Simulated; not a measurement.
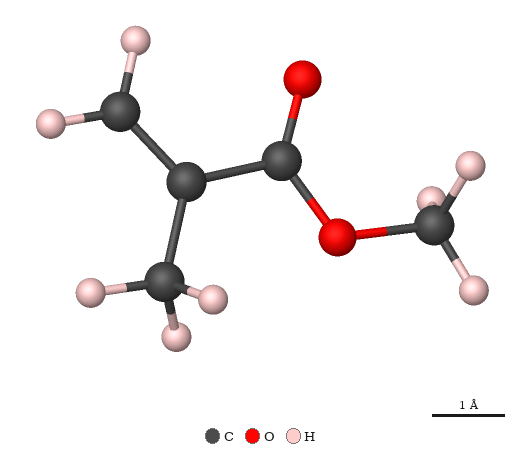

This is the input geometry for a relaxation of C5H8O2 (coarse preliminary run). A ball-and-stick model, seen at a tilt.

The start comes from a force field.

These are results of RKS PBE-D4/def2-SVP, not measurements.

Input file:
```yaml
crystal:
  periodic: [false, false, false]
  atoms:
    - {symbol: C, position_ang: [-2.122000, 0.804500, 0.532200]}
    - {symbol: C, position_ang: [-0.965000, 0.108500, 0.463600]}
    - {symbol: C, position_ang: [-0.717400, -1.088400, 1.351300]}
    - {symbol: C, position_ang: [0.068000, 0.518900, -0.496800]}
    - {symbol: O, position_ang: [-0.100100, 1.502300, -1.245600]}
    - {symbol: O, position_ang: [1.129800, -0.268300, -0.437400]}
    - {symbol: C, position_ang: [2.229800, 0.047100, -1.333100]}
    - {symbol: H, position_ang: [-2.903900, 0.524800, 1.157000]}
    - {symbol: H, position_ang: [-2.309400, 1.642700, -0.136400]}
    - {symbol: H, position_ang: [-0.486900, -2.016800, 0.739200]}
    - {symbol: H, position_ang: [0.155000, -0.894300, 1.973200]}
    - {symbol: H, position_ang: [-1.551400, -1.353500, 2.035000]}
    - {symbol: H, position_ang: [1.891200, 0.028100, -2.330300]}
    - {symbol: H, position_ang: [3.045200, -0.629400, -1.184300]}
    - {symbol: H, position_ang: [2.563200, 1.123900, -1.125700]}
basis:
  gaussian: {orbitals: def2-SVP}
hamiltonian: {xc: pbe, dispersion: d4}
relax: {f_tol: 0.03, max_steps: 200}
```

Run as
```bash
dft run in.yaml --threads 2 --pin off --events-out ev --progress --plain --max-ram 22528MiB --backend cpu
```

Predict the outcome.

The energy falls by 0.355 eV in 6 accepted moves (7 points after the start). The largest force component goes from 2.4 to 0.011 eV/Å. The line search rejected the trial step at point 4 of the run, counted from 0. The largest moves after the best rigid fit, 0.070 Å, are those of O5 and H8. By element the largest moves are H 0.070 Å, O 0.070 Å, C 0.046 Å. Among the contacts that change: C1–H8 1.039 → 1.101 Å, C7–H13 1.053 → 1.109 Å, C4–O6 1.323 → 1.362 Å, C7–H15 1.146 → 1.109 Å. Bond angles that change, for instance: C2–C4–O5 121.2° → 126.0°, O6–C7–H14 110.7° → 106.2°, O5–C4–O6 127.2° → 122.9°. The run took of the order of 40 core-seconds on a shared host.

Final geometry:

```xyz
15

C    -2.1422    0.7908    0.5113
C    -0.9918    0.0840    0.4836
C    -0.7069   -1.1046    1.3596
C     0.0559    0.5346   -0.4938
O    -0.0347    1.4811   -1.2564
O     1.1587   -0.2621   -0.4314
C     2.2137    0.0896   -1.3306
H    -2.9607    0.5254    1.1979
H    -2.2721    1.6509   -0.1632
H    -0.4787   -2.0034    0.7511
H     0.1873   -0.9283    1.9920
H    -1.5678   -1.3304    2.0177
H     1.8685    0.0432   -2.3836
H     3.0234   -0.6411   -1.1569
H     2.5732    1.1205   -1.1354
```

The end point in the same view:

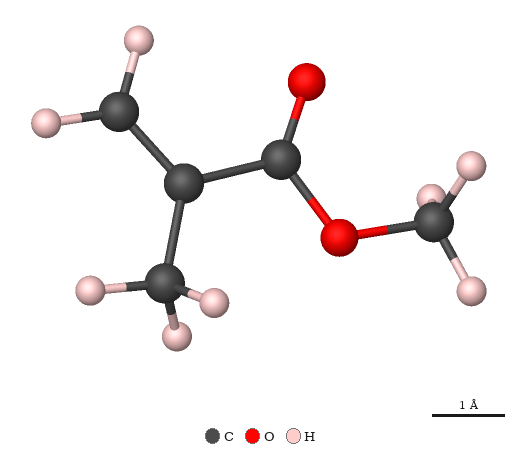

Hardware used: 2 threads of AMD EPYC 7R13. The machine was shared with other jobs. The program was a development build.
